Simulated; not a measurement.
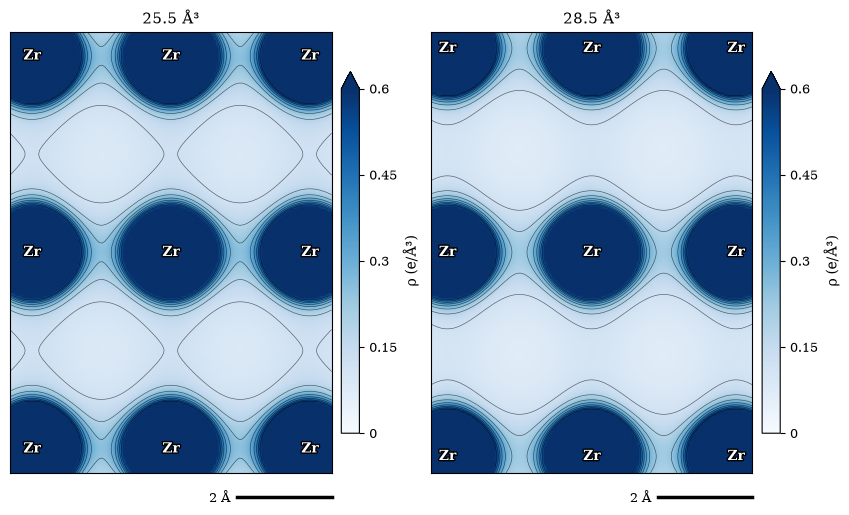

Zr. The valence electron density of cells scaled evenly to different volumes (given per atom above each panel), on the (110) plane of each (indices in the axes of the cell below), at one length scale and on one colour scale.

A generated structure, not necessarily the stable one.

These are results of DFT, RPBE, plane waves (420 eV) with PAW, scalar-relativistic, not measurements.

The density is the valence pseudo-density of a PAW calculation; it isn't the true density close to the nuclei.

The largest cell:

```cif
data_structure
_symmetry_space_group_name_H-M 'P 1'
_symmetry_Int_Tables_number 1
_cell_length_a 3.0551
_cell_length_b 3.0551
_cell_length_c 3.0551
_cell_angle_alpha 90.000
_cell_angle_beta 90.000
_cell_angle_gamma 90.000
_cell_volume 28.52
loop_
_atom_site_label
_atom_site_type_symbol
_atom_site_fract_x
_atom_site_fract_y
_atom_site_fract_z
_atom_site_occupancy
Zr1 Zr 0.00000 0.00000 0.00000 1
```

| volume (Å³/atom) | Zr–Zr contact in the plane (Å) | ρ at its midpoint (e/Å³) | pressure (GPa) | 
| --- | --- | --- | --- |
| 25.46 | 2.942 | 0.251 | 0.3 | 
| 26.48 | 2.981 | ? | ? | 
| 28.52 | 3.055 | 0.219 | −5.6 | 

### Estimate the missing row, and compare with the calculation.

Over the known rows ln ρ falls by 1.21 per Å of Zr–Zr distance (the line through the two), which gives 0.239 e/Å³ at 2.981 Å; the calculation gives 0.240 e/Å³. For the pressure, a straight line in volume between the neighbouring rows gives −1.7 GPa; the calculation gives −2.0, lower because pressure rises ever faster on compression.

Timing: 3 timed runs behind this (RPBE equation of state) took 0.98 to 1.2 s of wall time each, on 2 threads (processor not recorded). The program was a development build.
